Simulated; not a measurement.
**Run report: PbSe, single-point calculation**

System: PbSe (slab, 8 atoms in the cell).
Method: DFT PBEsol, scalar-relativistic, plane waves, PAW, no spin polarisation.

It belongs to a series of runs on one base structure; here: (1 0 0) slab cut from the bulk. Figures and captions count atoms from 1; the log counts them from 0 in places.

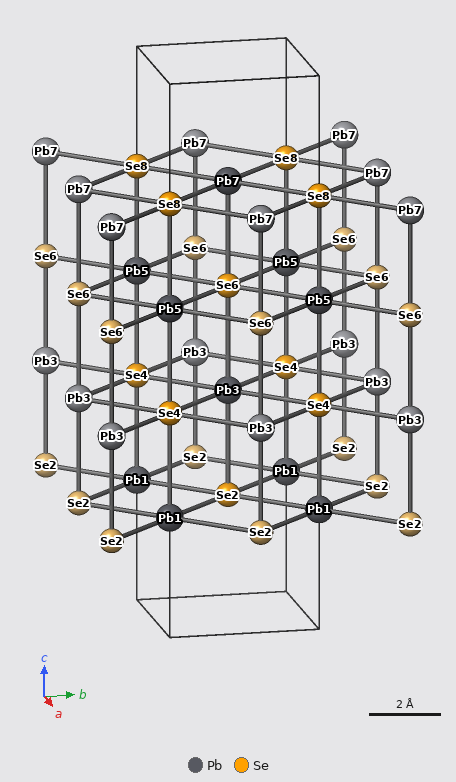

**Figure 1.** The input geometry (ball-and-stick view of the cell of the calculation, with the vacuum cut short, seen slightly off an axis; neighbours outside the cell are drawn fainter; atoms are numbered from 1 in the order of the input).

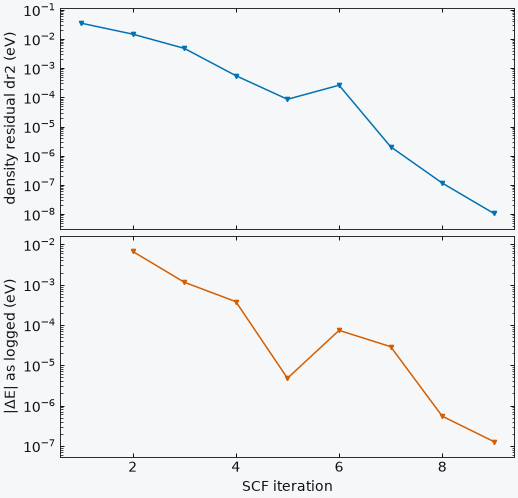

**Figure 2.** Convergence of the self-consistent field: density residual dr2 and size of the energy change against the SCF iteration. The residual comes down, with one marked jump up, by a factor of about 3, at step 6.

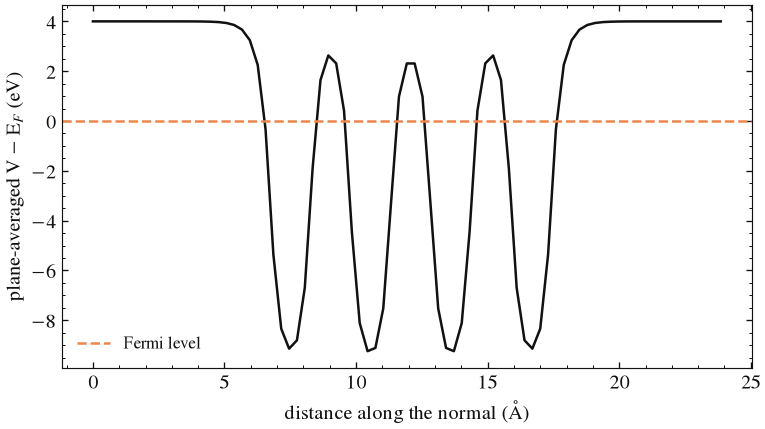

**Figure 3.** Plane average of the electrostatic potential energy of an electron across the cell, from the Fermi level. The vacuum level lies 4.00 eV above the Fermi level.

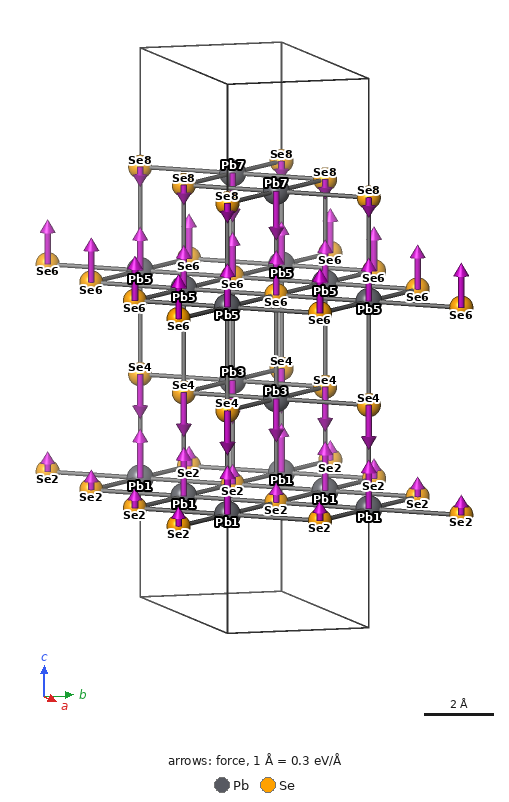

**Figure 4.** Forces on the atoms as pink arrows (ball-and-stick view of the 2 × 1 repeat of the cell, with the vacuum cut short, seen slightly off an axis; bonded neighbours outside the cell are drawn too; atoms are numbered from 1 in the order of the input). The largest act on Pb1, Pb7 (0.44 eV/Å); Se4, Se6 (0.40 eV/Å); Pb3, Pb5 (0.39 eV/Å); Se2, Se8 (0.18 eV/Å). The geometry is not a stationary point of this energy.

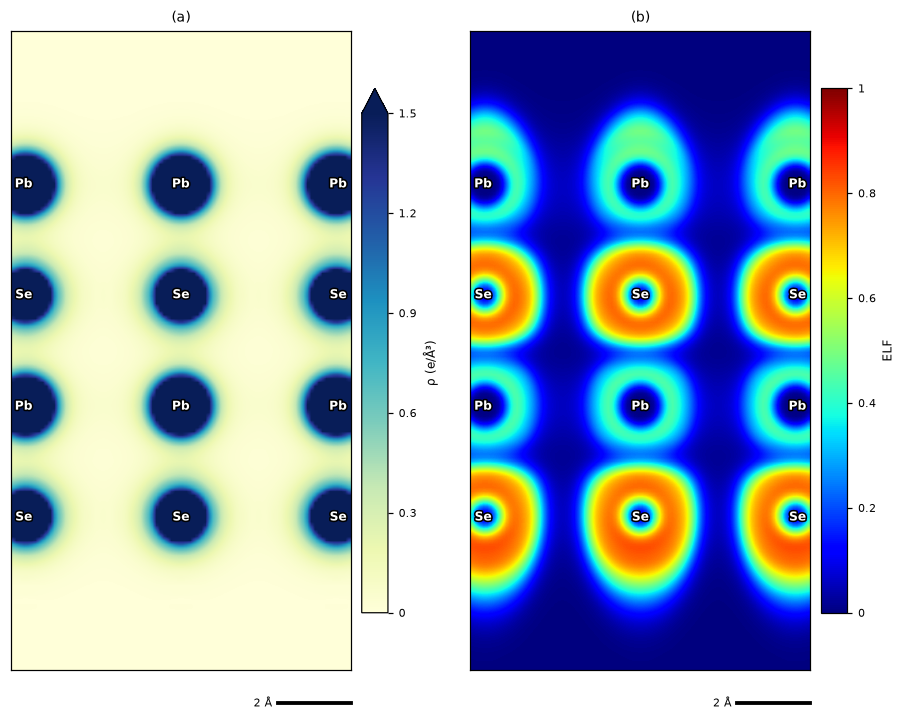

**Figure 5.** (a) valence pseudo-density; (b) electron localisation function on the (010) plane of the calculation cell, a cut from vacuum to vacuum. The plane passes through Se and Pb nuclei. Pb–Se (3.05 Å): ρ is about 0.21 e/Å³ halfway; the ELF peaks at about 0.80 in the valence shell of Se, 0.8 Å from its nucleus, and drops to about 0.25 between the two atoms. The density dies away to nearly zero in the vacuum. The fields are those of the smooth PAW valence density.

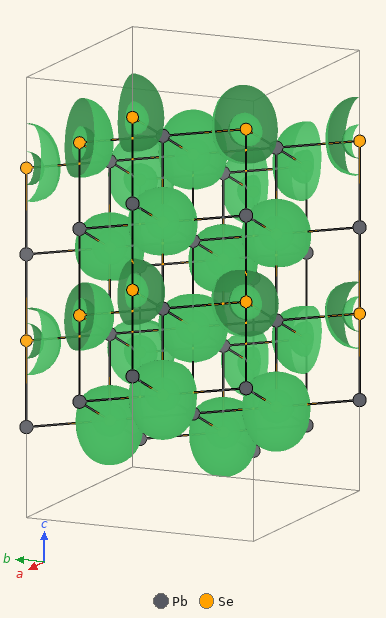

**Figure 6.** Isosurface of the electron localisation function at 0.7 (green), seen at an oblique angle. Core shells and regions of very low density are left out. Sticks mark near contacts. Counts are for one cell; the picture repeats the cell along the surface. Along the contacts the grid gives the following. Pb–Se (3.05 Å): the ELF peaks at about 0.80 in the valence shell of Se, 0.8 Å from its nucleus, and drops to about 0.25 between the two atoms.

The input that produced these results follows, with the program's output.

Input
```yaml
crystal:
  lattice:
    - [4.3155822494, 0.0, 0.0]
    - [0.0, 4.3155822494, 0.0]
    - [0.0, 0.0, 24.1547324201]
  atoms:
    - { symbol: Pb, position: [0.0, 0.0, 0.3104981612] }
    - { symbol: Se, position: [0.5, 0.5, 0.3104981612] }
    - { symbol: Pb, position: [0.5, 0.5, 0.4368327204] }
    - { symbol: Se, position: [0.0, 0.0, 0.4368327204] }
    - { symbol: Pb, position: [0.0, 0.0, 0.5631672796] }
    - { symbol: Se, position: [0.5, 0.5, 0.5631672796] }
    - { symbol: Pb, position: [0.5, 0.5, 0.6895018388] }
    - { symbol: Se, position: [0.0, 0.0, 0.6895018388] }
basis:
  ecutwfc: 420
kpoints:
  mp_grid: { grid: [8, 8, 1] }
hamiltonian:
  xc: pbesol
scf:
  occupations: { method: gaussian, width: 0.05 }
output:
  forces: true
  stress: true
  eigenvalues: true
  write_density: true
  write_potential: true
  elf: true
  volumetric_format: npy
efield:
  axis: 3
  dipole_correction: true
  ramp_width: 0.04
```

Run as:
```bash
dft run input.yaml --threads 2 --pin off --max-ram 4096MiB --backend cpu --events-out ev --progress --plain --runs-dir out
```

Log
```
Engine: dft, x86_64-unknown-linux-gnu
Pseudopotentials: kind: paw
Pseudopotential: Pb, paw, valence charge 14, recommended cutoff 420 eV (normal), Pb.paw
Pseudopotential: Se, paw, valence charge 16, recommended cutoff 420 eV (normal), Se.paw
Functional definition: PBEsol
  exchange = pbesol_x
  correlation = pbesol_c
Crystal: 8 atoms, lattice volume = 449.864 Å³
Basis set: ecut = 420 eV, 8729 PW (Γ), exchange–correlation on 60×60×324 points (8 copies of the dense FFT grid, shifted against one another)
Bands: 72, of which v1, the nominal top of the filled ones, is band 60 counted from 1 (59 counted from 0)
Symmetry: 8 space group operations
k-points: 15 of 64
Non-local potential: Pb, projectors of the file, l = 0: 2, l = 1: 2, l = 2: 2, l = 3: 2
Non-local potential: Se, projectors of the file, l = 0: 2, l = 1: 2, l = 2: 3, l = 3: 1
PAW form: soft (Blöchl's): semilocal exchange-correlation on the pseudo side does not see the compensation charge
PAW frozen core: Pb, regenerated for the run's functional, and the local potential with it (the file was generated under x = pbe(κ = 0.804, μ = 0.2195149727645171), c = pbe(β = 0.06672455060314922))
PAW frozen core: Se, regenerated for the run's functional, and the local potential with it (the file was generated under x = pbe(κ = 0.804, μ = 0.2195149727645171), c = pbe(β = 0.06672455060314922))
PAW one-centre angular grid: Pb, 590 points (default); XC on 64 Gauss nodes
PAW one-centre angular grid: Se, 590 points (default); XC on 64 Gauss nodes
Initial density: superposition of atomic densities (neutral atoms: chi_scale 0, normalization atom), corrected by the library's trained network
Initial wavefunctions: pseudopotential atomic-orbital guess
Functional: x = pbesol(κ = 0.804, μ = 0.12345679012345678), c = pbesol(β = 0.046)
SCF iter   1: F=—  HF=-68720.152064 eV  |F-HF|=—  |Δ(HF+E_count)|=         —  Δρ=1.66e-3  dr2=3.47e-2  ethr=1.77e-3  p=0.000 e·Å  D=1.12e-13 V/Å  ΔV_dip=-0.00 eV  dr2_dipole=2.88e-8  V_vac-E_F(+/−)=4.15/4.15 eV  ⟨swp⟩=8.1  Hψ=4686  notcnv=0  defer=5
efield: sawtooth ramp at fractional position 0.9800 (placed from the atoms, in the widest stretch of the axis that holds none; the zero of the levels goes with the place), width 0.0400; the density the first Hamiltonian is built on has a dipole p = 0.000 e·Å; the dipole correction subtracts the counter field D = 1.12e-13 V/Å, which shifts the + side's vacuum level by -0.00 eV against the − side's; the planar-averaged density in the ramp window peaks in size at 8.2e-6 e/Å³
preconditioner: auto → Resta (q_TF=auto, 2.189 Å⁻¹)  ε∞=2.2  [insulator: Δε(μ)=0.909 eV  Ē_g=14.243 eV  σ=0.050 eV  W_gap=1.00  n_scr=88 (ndim 8)  ℏωp=15.7 eV  f_vac=0.472  D(μ)=0.00/eV (n_scr^D=0)  ε∞_Penn≈2.2  vacuum switching on, ρ_ref=1.5e-2 e/Å³]
SCF iter   2: F=—  HF=-68720.145347 eV  |F-HF|=—  |Δ(HF+E_count)|=   6.72e-3  Δρ=8.15e-4  dr2=1.46e-2  ethr=2.89e-5  p=-0.000 e·Å  D=-3.64e-5 V/Å  ΔV_dip=0.00 eV  dr2_dipole=2.59e-7  V_vac-E_F(+/−)=4.14/4.13 eV  ⟨swp⟩=2.5  Hψ=1864  notcnv=0  defer=91
SCF iter   3: F=—  HF=-68720.144196 eV  |F-HF|=—  |Δ(HF+E_count)|=   1.15e-3  Δρ=4.76e-4  dr2=4.76e-3  ethr=1.22e-5  p=0.000 e·Å  D=4.99e-5 V/Å  ΔV_dip=-0.00 eV  dr2_dipole=7.16e-7  V_vac-E_F(+/−)=4.04/4.04 eV  ⟨swp⟩=2.0  Hψ=1201  notcnv=0  defer=91
SCF iter   4: F=—  HF=-68720.143817 eV  |F-HF|=—  |Δ(HF+E_count)|=   3.79e-4  Δρ=2.15e-4  dr2=5.52e-4  ethr=3.97e-6  p=-0.000 e·Å  D=-7.69e-5 V/Å  ΔV_dip=0.00 eV  dr2_dipole=1.52e-6  V_vac-E_F(+/−)=4.03/4.03 eV  ⟨swp⟩=1.9  Hψ=1099  notcnv=0  defer=91
SCF iter   5: F=—  HF=-68720.143822 eV  |F-HF|=—  |Δ(HF+E_count)|=   4.75e-6  Δρ=7.27e-5  dr2=8.58e-5  ethr=4.60e-7  p=0.001 e·Å  D=3.67e-4 V/Å  ΔV_dip=-0.01 eV  dr2_dipole=3.50e-5  V_vac-E_F(+/−)=4.01/4.02 eV  ⟨swp⟩=2.0  Hψ=1168  notcnv=0  defer=91
SCF iter   6: F=—  HF=-68720.143895 eV  |F-HF|=—  |Δ(HF+E_count)|=   7.34e-5  Δρ=5.74e-5  dr2=2.60e-4  ethr=7.15e-8  p=-0.002 e·Å  D=-8.98e-4 V/Å  ΔV_dip=0.02 eV  dr2_dipole=2.11e-4  V_vac-E_F(+/−)=4.02/3.99 eV  ⟨swp⟩=2.0  Hψ=1253  notcnv=0  defer=93
SCF iter   7: F=—  HF=-68720.143866 eV  |F-HF|=—  |Δ(HF+E_count)|=   2.89e-5  Δρ=1.19e-5  dr2=2.03e-6  ethr=7.15e-8  p=-0.000 e·Å  D=-6.26e-5 V/Å  ΔV_dip=0.00 eV  dr2_dipole=1.07e-6  V_vac-E_F(+/−)=4.00/4.00 eV  ⟨swp⟩=1.9  Hψ=1119  notcnv=0  defer=93
SCF iter   8: F=—  HF=-68720.143867 eV  |F-HF|=—  |Δ(HF+E_count)|=   5.43e-7  Δρ=4.71e-6  dr2=1.16e-7  ethr=1.69e-9  p=-0.000 e·Å  D=-4.52e-6 V/Å  ΔV_dip=0.00 eV  dr2_dipole=2.32e-9  V_vac-E_F(+/−)=4.00/4.00 eV  ⟨swp⟩=2.0  Hψ=1748  notcnv=0  defer=93
SCF iter   9: F=-68720.143867 eV  HF=-68720.143867 eV  |F-HF|=4.70e-9  |Δ(HF+E_count)|=   1.27e-7  Δρ=1.38e-6  dr2=1.06e-8  ethr=8.33e-11  p=-0.000 e·Å  D=-1.04e-7 V/Å  ΔV_dip=0.00 eV  dr2_dipole=1.47e-11  V_vac-E_F(+/−)=4.00/4.00 eV  ⟨swp⟩=16.5  Hψ=8488  notcnv=0
SCF 1 converged in 9 iterations: F = -68720.143867 eV  dr2 = 1.06e-8
  greatest PAW one-centre occupation: 1.000 electrons in one spin orbital (limit 2), on the Se atom at site 5 (counted from 0), in its partial waves of l = 2
WARN: The output density's exchange-correlation potential varies sharply where the density is thin. Do not read a vacuum level from v_tot or v_xc, or from such a field of the output density. On a cell that repeats whose density bears no net charge and no dipole along the vacuum's axis use v_es (v_loc + v_h of the components); under efield.dipole_correction with no amplitude use v_es + v_field, which holds any external_charges[].barrier, or the levels of the report's work_function block, which leave it out; under a non-zero efield.amplitude the vacuum is tilted and has no level; on a cell that repeats and bears such a dipole with no correction it is tilted too, and efield.dipole_correction with no amplitude gives each side of its ramp a level where efield: is served; in a cell that repeats whose density bears a net charge (total_charge, or a fill off its count) it is curved and has none; of a slab under crystal.periodic whose density bears no net charge use v_es, which has a level on each side, short of where the two are joined; of another it falls or rises all the way out and has none; of a slab beside external_charges read slab_vacuum_level instead, which it has where they leave it neutral. The grid or the basis barely resolves most such structure, and the values can differ between equally converged runs; as a rule a tighter scf.convergence.dr2_threshold does not remove it. Where the density itself ripples (under the LDA too) a higher basis.ecutwfc lessens it. The files hold the spikes' plane waves up to the density's cutoff. Files: v_tot_of_output_density and the like, and their columns of v_z.tsv (output.write_potential); v_xc_of_output_density and the like, and their columns of v_comp_z.tsv (output.write_potential_components). Measured: with its Gaussian average of σ = 0.25 Å subtracted twice, the exchange-correlation potential is over 0.1 eV at 112 of the grid points where the equally averaged density (valence and model cores) is under 1e-3 e/Å³, and 0.329 eV at the most among them, at an averaged density of 1.5e-8 e/Å³. See output.write_potential in the manual, Limitations
SCF converged after 9 iterations
Free energy (F): -68720.143867 eV
Harris-Foulkes:  -68720.143867 eV  (|F-HF|=4.70e-9)
Internal energy: -68720.143867 eV  (E = F + TS)
E sigma→0 (E₀):  -68720.143867 eV
Fermi energy:    2.640253 eV
Dipole field:    D = 0.000003 V/Å  (p = 0.000008 e·Å, saw-weighted, corrected)
Work function:   Φ+ = 4.0033 eV   Φ− = 4.0034 eV
Levels:          The Fermi level and band energies are counted from a zero that moves with the ramp; work functions are not
--- Per-component energies (eV) ---
  E_band       = -2482.126024
  E_kinetic    = 1621.650200
  E_local      = -86565.969682  (includes V_loc(G=0)·N_el)
  E_nonlocal   = -962.881856
  E_hartree    = 42402.214460
  E_xc         = -1289.536360
  E_vxc        = -922.732511  (∫ρ·V_xc dr)
  E_paw        = -48486.079995  (= ΣΔE_a)
  E_vpaw       = -456.624760  (= ΣTr[D̂ρ^β])
  E_aug_tail   = -0.002163  (compensation charges beyond the density's cutoff)
  E_efield     = 0.000000  (sawtooth field / dipole correction)
  E_vefield    = 0.000000  (∫n·V_field dr)
  E_ewald      = 24556.179260
  E_core_change = 4.282268  (= ΣΔE_core)
  E_smearing   = -0.000000  (= −TS)
  E_closure    = -0.000000  (closes the sum)
  Σ components = -68720.143867   (vs F -68720.143867, Δ=0.00e0)
--- Forces (eV/Å), atoms counted from 1 ---
  atom   1  Pb     0.00000000     0.00000000     0.43702190
  atom   2  Se    -0.00000000     0.00000000     0.18061444
  atom   3  Pb     0.00000000     0.00000000    -0.38801621
  atom   4  Se    -0.00000000     0.00000000    -0.39857884
  atom   5  Pb     0.00000000     0.00000000     0.38803319
  atom   6  Se    -0.00000000     0.00000000     0.39856728
  atom   7  Pb    -0.00000000     0.00000000    -0.43702338
  atom   8  Se     0.00000000     0.00000000    -0.18060879
  max |Σ_I F_I| component: 9.58e-6 eV/Å
--- Stress (GPa, compression-positive) ---
       -0.467031       0.000000       0.000000
        0.000000      -0.467031       0.000000
        0.000000       0.000000      -1.158973
  P = ⅓ Tr σ = -0.6977 GPa (-6.977 kbar)
--- Band table (eV; the first three rows and the last of 15) ---
  k-point 0: bands = ["-44.9210", "-44.9210", "-44.9148", "-44.9148", "-44.9147", "-44.9147", "-44.9057", "-44.9056", "-44.9032", "-44.9032", "-44.5514", "-44.5513", "-44.5489", "-44.5488", "-44.5266", "-44.5266", "-44.5266", "-44.5266", "-44.5211", "-44.5211", "-14.5123", "-14.5070", "-14.4184", "-14.4184", "-14.4183", "-14.4183", "-14.3884", "-14.3884", "-14.3665", "-14.3665", "-14.3562", "-14.2954", "-14.2902", "-14.2856", "-14.2756", "-14.2655", "-14.2608", "-14.2608", "-14.2369", "-14.2369", "-11.0769", "-10.6108", "-10.0592", "-9.7823", "-4.9880", "-4.9321", "-4.5048", "-4.0242", "-1.9521", "-0.6794", "-0.6794", "-0.3412", "-0.2337", "-0.2337", "0.2563", "0.2563", "0.5060", "0.5060", "1.0754", "1.3468", "4.0550", "4.9353", "5.7368", "6.2063", "6.3615", "6.7557", "6.9885", "7.1343", "7.1343", "7.2332", "7.2332", "7.5199"]
  k-point 1: bands = ["-44.9210", "-44.9210", "-44.9148", "-44.9148", "-44.9147", "-44.9147", "-44.9057", "-44.9056", "-44.9032", "-44.9032", "-44.5514", "-44.5513", "-44.5489", "-44.5488", "-44.5267", "-44.5266", "-44.5266", "-44.5266", "-44.5211", "-44.5211", "-14.5066", "-14.5019", "-14.4200", "-14.4200", "-14.4182", "-14.4182", "-14.3845", "-14.3845", "-14.3702", "-14.3702", "-14.3497", "-14.2911", "-14.2892", "-14.2810", "-14.2794", "-14.2714", "-14.2616", "-14.2579", "-14.2397", "-14.2372", "-11.0005", "-10.5456", "-10.0094", "-9.7601", "-5.2144", "-5.1616", "-4.7529", "-4.2898", "-1.8632", "-0.5477", "-0.5284", "-0.1794", "-0.1062", "-0.0223", "0.3769", "0.4819", "0.6135", "0.7541", "1.0029", "1.4314", "3.9112", "4.9421", "5.4378", "6.2126", "6.3260", "6.4901", "6.5103", "6.5240", "6.5528", "6.6743", "7.0483", "7.0774"]
  k-point 2: bands = ["-44.9210", "-44.9210", "-44.9148", "-44.9148", "-44.9147", "-44.9147", "-44.9056", "-44.9056", "-44.9032", "-44.9032", "-44.5514", "-44.5513", "-44.5488", "-44.5488", "-44.5267", "-44.5266", "-44.5266", "-44.5266", "-44.5211", "-44.5211", "-14.4932", "-14.4901", "-14.4240", "-14.4239", "-14.4180", "-14.4179", "-14.3791", "-14.3790", "-14.3747", "-14.3746", "-14.3341", "-14.2901", "-14.2880", "-14.2824", "-14.2803", "-14.2690", "-14.2623", "-14.2539", "-14.2461", "-14.2384", "-10.7836", "-10.3702", "-9.8839", "-9.7218", "-5.6807", "-5.6707", "-5.3179", "-4.8931", "-1.5819", "-0.2053", "-0.1718", "0.2517", "0.3326", "0.4750", "0.5779", "0.7065", "0.8904", "1.1944", "1.3020", "1.6575", "3.5753", "4.5658", "4.8836", "4.9337", "5.3999", "5.4055", "5.5680", "5.6963", "5.8447", "5.9646", "6.3393", "6.8021"]
  k-point 14: bands = ["-44.9210", "-44.9209", "-44.9148", "-44.9148", "-44.9147", "-44.9147", "-44.9057", "-44.9057", "-44.9031", "-44.9031", "-44.5514", "-44.5514", "-44.5487", "-44.5487", "-44.5267", "-44.5267", "-44.5266", "-44.5266", "-44.5211", "-44.5210", "-14.4742", "-14.4742", "-14.4672", "-14.4672", "-14.4284", "-14.4284", "-14.4282", "-14.4282", "-14.3770", "-14.3770", "-14.3327", "-14.3327", "-14.2747", "-14.2747", "-14.2628", "-14.2628", "-14.2412", "-14.2412", "-14.2335", "-14.2334", "-9.7644", "-9.7643", "-9.3154", "-9.3154", "-5.4222", "-5.4222", "-5.0771", "-5.0771", "-2.4502", "-2.4502", "-1.9513", "-1.9513", "-1.3641", "-1.3641", "-0.9620", "-0.9620", "-0.2019", "-0.2019", "1.2339", "1.2339", "4.5717", "4.5717", "6.3914", "6.3914", "6.6449", "6.6449", "7.1266", "7.1266", "7.7214", "7.7214", "8.1724", "8.1724"]
```

Key numbers

| quantity | value |
| --- | --- |
| outcome | converged |
| electrons treated | 120 |
| free energy | −68720.1439 eV |
| vacuum level above the Fermi level, top face | 4.00 eV |
| vacuum level above the Fermi level, bottom face | 4.00 eV |
| Fermi energy | 2.640 eV |
| gap on the k-point mesh | 0.91 eV |
| vacuum level above the Fermi level (upper face) | 4.00 eV |
| largest force (length of the vector) | 0.437 eV/Å |
| hardware | 2 threads of Intel Xeon (Sapphire Rapids), 64 GiB of memory available, shared host |
| wall time | 24 s (CPU time 45 s) |
| peak memory | 0.88 GiB |

The program warns: the exchange-correlation potential is rough where the density is thin. Spin–orbit coupling is left out, which matters for Pb.
